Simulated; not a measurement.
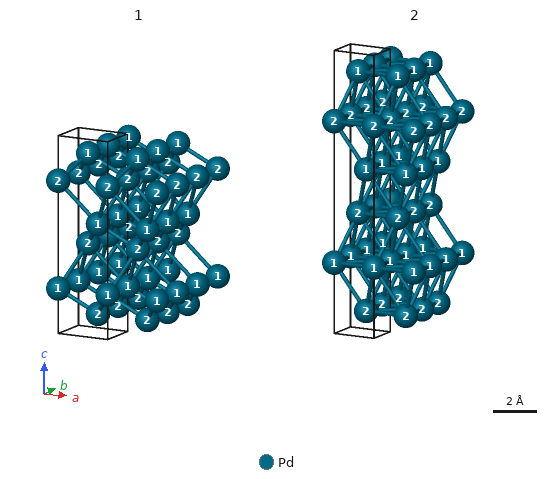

Two geometries of a crystal of Pd (built on the grey arsenic (A7)_166 type) (coarse preliminary run), drawn at one scale. One is the start of a relaxation, the other its converged end. Style: ball-and-stick. Shown: the conventional cell (3 times the calculation's cell), repeated 2 × 3 × 1 with one cell outlined, slightly off an axis. Lengths and directions refer to the drawn axes.

All numbers below come from DFT PBEsol, scalar-relativistic, plane waves, PAW. (plane-wave cutoff 420 eV; k-point mesh 6 × 6 × 6; occupations gaussian; smearing width 0.1 eV; no spin polarisation; cell and atoms relaxed; force threshold 0.04 eV/Å; at most 70 steps)

Question: Which of the two is the end point?

Answer: Structure 2 is the relaxed one. Case: grey arsenic (A7) type (R-3m, No. 166). The largest moves relative to the cell, 0.30 Å, are those of Pd1 and Pd2. Pd1 goes along +c. The drawn cell changes as follows: a = b 3.395 → 2.724 Å (−19.7 %), c 9.443 → 13.512 Å (+43.1 %); the volume changes by −7.8 %. Among the contacts that change: Pd1–Pd1 3.395 → 2.724 Å, Pd1–Pd2 2.272 → 2.747 Å, Pd1–Pd2 (another image) 2.799 → 2.747 Å. Bond angles that change, for instance: Pd2–Pd1–Pd2 96.7° → 59.5°, Pd2–Pd1–Pd2 93.4° → 120.5°, Pd2–Pd1–Pd2 74.7° → 59.5°. The space group, which depends on the tolerance, stays R-3m (No. 166). The energy falls by 2.415 eV per cell of the calculation in 18 accepted moves (21 points after the start). The largest force component goes from 5.9 to 0.00093 eV/Å. The pressure goes from 31.88 to 0.07 GPa. At 3 points the geometry stayed and the basis and grid were re-selected for the new cell (energy shift of 0.202 eV per cell of the calculation at most each time). The run took roughly 20 core-seconds on a shared host.
